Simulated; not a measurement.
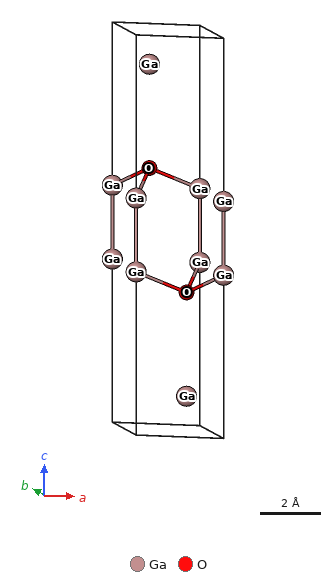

Normal modes of crystalline Ga₂O (a generated structure) at 1.02 times its rest volume, at the zone centre. Style: ball-and-stick. Shown: the cell of the calculation, slightly off an axis.

Computed with an electronic-structure code, DFT PBE, scalar-relativistic, plane waves, PAW.

The input:
```yaml
crystal:
  lattice:
    - [3.0551124343, 0.0, 0.0]
    - [-1.5275562172, 2.6458049796, 0.0]
    - [0.0, 0.0, 13.6662263187]
  atoms:
    - { symbol: Ga, position: [0.0, 0.0, 0.407824433] }
    - { symbol: Ga, position: [0.0, 0.0, 0.592175567] }
    - { symbol: Ga, position: [0.6666666667, 0.3333333333, 0.0919499286] }
    - { symbol: Ga, position: [0.3333333333, 0.6666666667, 0.9080500714] }
    - { symbol: O, position: [0.6666666667, 0.3333333333, 0.3512466192] }
    - { symbol: O, position: [0.3333333333, 0.6666666667, 0.6487533808] }
basis:
  ecutwfc: 420
kpoints:
  mp_grid: { grid: [12, 12, 4] }
hamiltonian:
  xc: pbe
scf:
  occupations: { method: fermi_dirac, width: 0.15 }
output:
  eigenvalues: true
phonons:
  method: dfpt
  eigenvectors: true
```

Command:
```bash
dft run input.yaml --threads 2 --pin off --max-ram 6144MiB --backend cpu --events-out ev --progress --plain --runs-dir out
```

The frequencies depend somewhat on the k-mesh and the smearing.

Q: Give the spectrum at this point.

A: The calculation's cell holds 6 atoms, so there are 15 optical modes, in 10 levels. The optical modes span 2E_u + 2A₂u + 3E_g + 3A₁g. The lowest is so near zero that its sign isn't certain.

| level | symmetry | frequency (cm⁻¹) | activity |
| --- | --- | --- | --- |
| 1 | E_u | 12 | infrared-active |
| 2 | A₂u | 13 | infrared-active |
| 3 | E_g | 27 | Raman-active |
| 4 | E_g | 73 | Raman-active |
| 5 | A₁g | 101 | Raman-active |
| 6 | A₁g | 188 | Raman-active |
| 7 | A₂u | 443 | infrared-active |
| 8 | E_g | 457 | Raman-active |
| 9 | E_u | 459 | infrared-active |
| 10 | A₁g | 488 | Raman-active |

In this calculation the crystal has no gap, so free carriers would screen its infrared response.

The modes drawn as arrows (one member of each degenerate set), 6 of the levels:

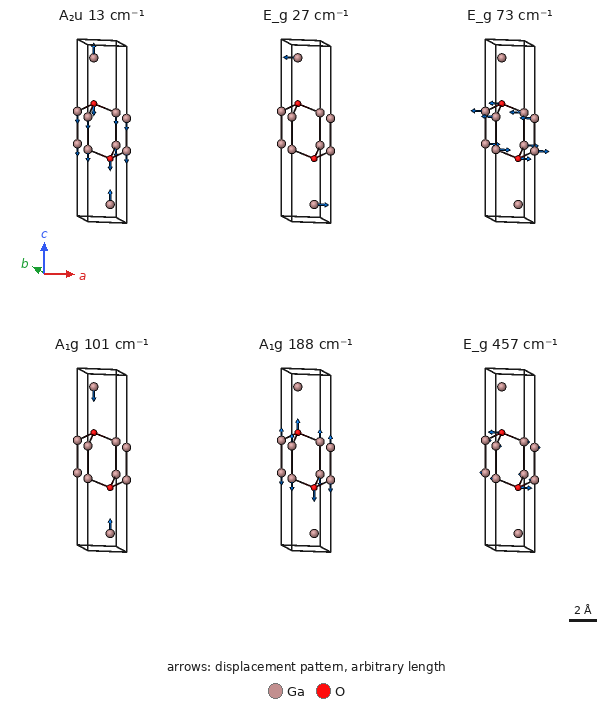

Limits of the set-up: without a dispersion correction the spacing of layers or molecules that only dispersion holds together is unreliable.

Timing: the PBE phonon run behind this took 3.6 min (wall time) on 2 threads of virtual AMD Turin (Zen 5), with a peak memory of 2.5 GiB. The host was shared, and the program was a development build.
